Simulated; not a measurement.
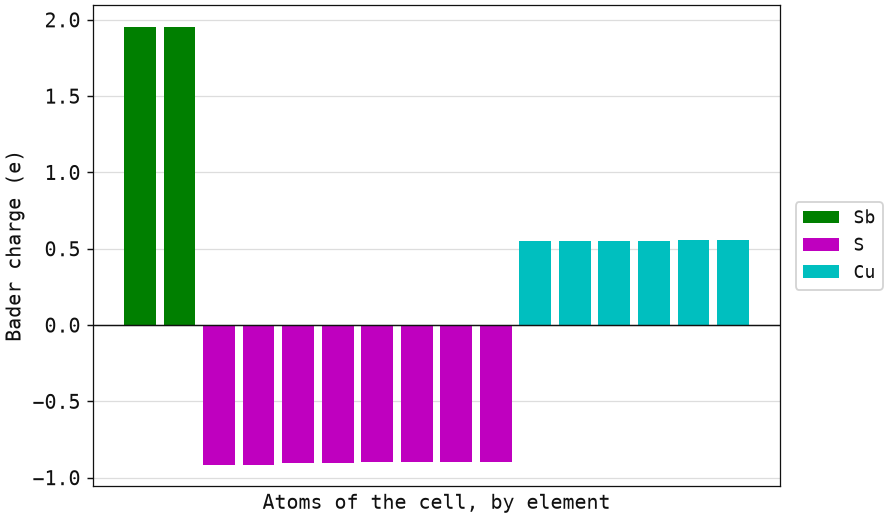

Bader charges of the atoms (positive: electrons lost).

System: Cu3SbS4, space group Pmn2_1, 16 atoms in the cell, a structure borrowed from another compound.

Space group Pmn2_1 (No. 31). a = 7.568 Å, b = 6.588 Å, c = 6.313 Å, α = 90.00°, β = 90.00°, γ = 90.00°
```json
{"atom": "Cu", "site": "4b", "symmetry": "1", "x": "0.7456", "y": "0.1784", "z": "0.0873"}
{"atom": "Sb", "site": "2a", "symmetry": "m..", "x": "0.0000", "y": "0.3234", "z": "0.5999"}
{"atom": "Cu", "site": "2a", "symmetry": "m..", "x": "0.0000", "y": "0.6475", "z": "0.0983"}
{"atom": "S", "site": "2a", "symmetry": "m..", "x": "0.0000", "y": "0.3175", "z": "0.2584"}
{"atom": "S", "site": "2a", "symmetry": "m..", "x": "0.0000", "y": "0.6281", "z": "0.7176"}
{"atom": "S", "site": "4b", "symmetry": "1", "x": "0.7330", "y": "0.8320", "z": "0.2102"}
```

Computed with an electronic-structure code: DFT with r2SCAN, PAW plane waves, no spin polarisation, 4×4×4 k mesh, 500 eV cutoff, Fermi-Dirac smearing of 0.1 eV.

Question: Which way does charge flow, and how much?

Answer: The Bader charges are Sb +1.95 e, Cu +0.55 e and S −0.90 e. Summed over the cell, Sb gives up most (3.9 e) and S takes most (7.2 e).

The structure was built from a prototype or by substitution, so it need not be a known phase. The atoms aren't at rest in this cell (largest force 5.7 eV/Å), so the relaxed material can differ. The cell is at 9 GPa in this functional.

Timing: the run behind this (16 atoms in its input) took 8 min (wall time) on one thread (processor not recorded). The program was a development build.
